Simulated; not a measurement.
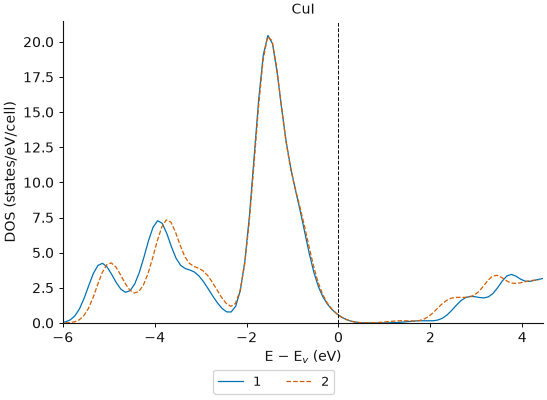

Total densities of states of CuI, space group P6_3/mmc, 4 atoms in the cell, relaxed with r2SCAN, then under +1.59 % hydrostatic strain (a = 4.445 Å, c = 7.369 Å (hexagonal axes)), by two methods on the same cell. The DOS curves are built from the levels of the k mesh with Gaussians 0.55 eV wide, which also blur the band edges; ripples of that width can come from the mesh. Each is counted from its own valence-band top.

**Which curve is which? The methods: r2SCAN, PBE.**

1 is r2SCAN; 2 is PBE. r2SCAN gives a gap of 1.53 eV and PBE gives a gap of 1.09 eV.

Settings. r2SCAN: built-in PAW set, no spin polarisation, no spin-orbit coupling, 6×6×4 k mesh, 500 eV cutoff, fixed occupations. PBE: built-in PAW set, no spin polarisation, no spin-orbit coupling, 6×6×4 k mesh, 420 eV cutoff, Fermi-Dirac smearing of 0.02 eV.

Gaps are the smallest over all k points computed. Spin-orbit coupling is left out, which matters for I. LDA, GGA and most meta-GGA functionals understate gaps. The usual form of CuI is zincblende. r2SCAN: the PAW data sets were made with another functional.

Wall-clock times with 4 atoms in the input: PBE single point, 8.4 s; r2SCAN single point, 15 s. They ran on 4 threads (processor not recorded). Launch command: `dft run input.yaml --threads 4 --pin off --max-ram 3686MiB --backend cpu --events-out ev --progress --plain --runs-dir out`. This isn't a like-for-like benchmark. The program was a development build.
